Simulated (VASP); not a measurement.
SiC

```
CELL_PARAMETERS angstrom
2.62012 0.00000 0.00000
0.00000 2.62012 0.00000
0.00000 0.00000 2.62012
ATOMIC_POSITIONS crystal
Si 0.00000 0.00000 0.00000
C 0.50000 0.50000 0.50000
```

Space group Pm-3m; started from the CsCl prototype, which need not be the ambient phase.

Theory: DFT, PBEsol, plane waves, PAW (VASP).

In a PAW calculation such maps are meaningful between the atoms, not at the nuclei.

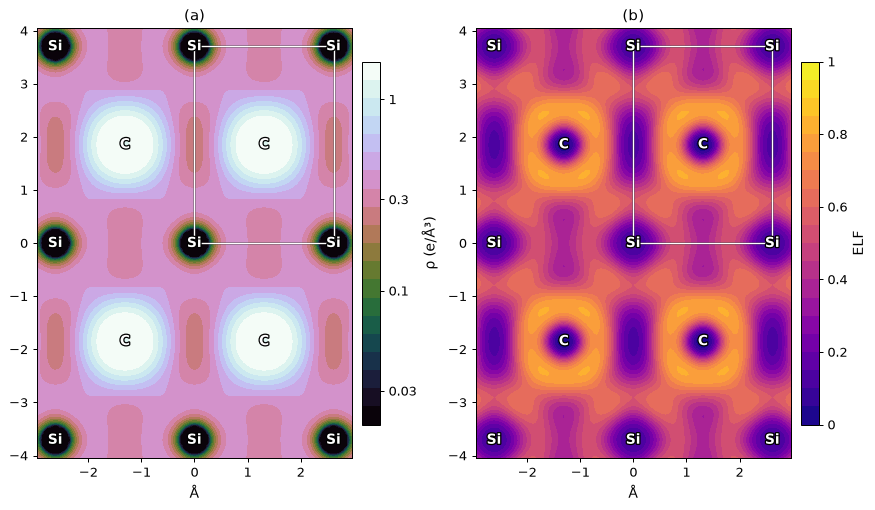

Figure 1. (a) valence charge density (pseudo); (b) ELF on the (101) plane of the conventional cell.

Question: Describe what can be read from this map.

Answer:
- The plane passes through Si and C nuclei.
- Si–C (2.27 Å): ρ at the midpoint is about 0.44 e/Å³; the ELF peaks at about 0.80 in the valence shell of C, 0.7 Å from its nucleus, and is about 0.65 at the midpoint.
- Between the atoms the lowest density in this plane is 0.24 e/Å³.

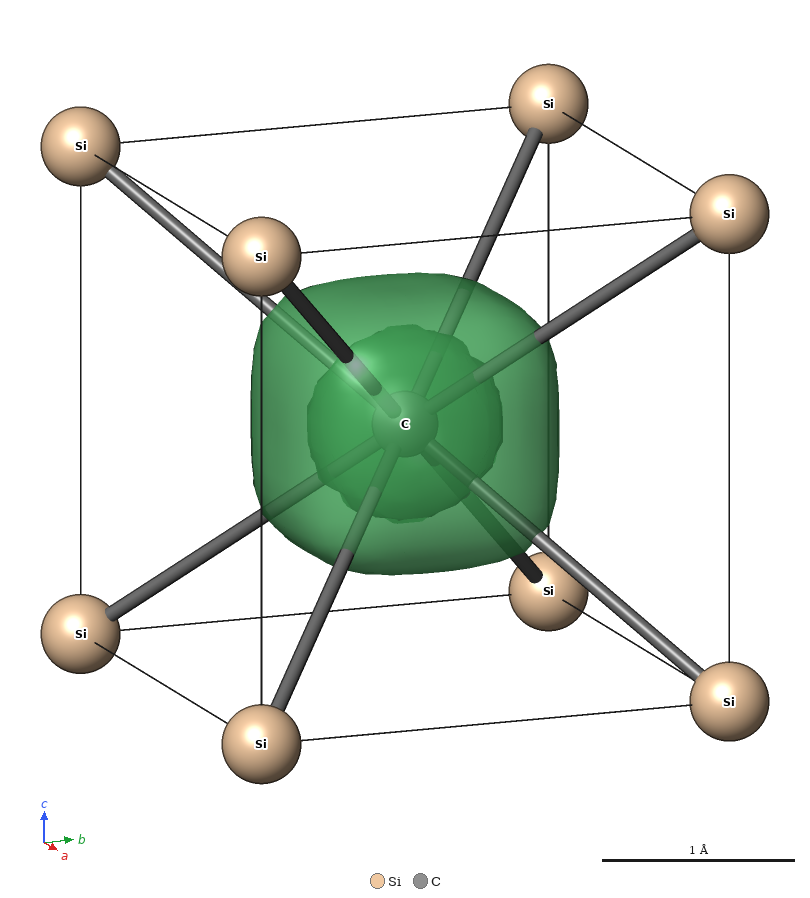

Figure 2. Isosurface of the electron localisation function at 0.7 (green), seen slightly off an axis. Core shells and regions of very low density are left out. Sticks mark near contacts.

Question: Identify the bonds, lone pairs and shells in this picture.

Answer: The surface consists of one region wrapped around C (its valence shell), counted in one cell of 2 atoms. Regions shared between cells count once.

Cost: the PBEsol single point behind this (2 atoms in its input) took 3.9 s of wall time on one MPI rank of Intel Xeon 6975P-C. The command was `mpirun -np 1 vasp_std`. The host was shared, so the time is rough.
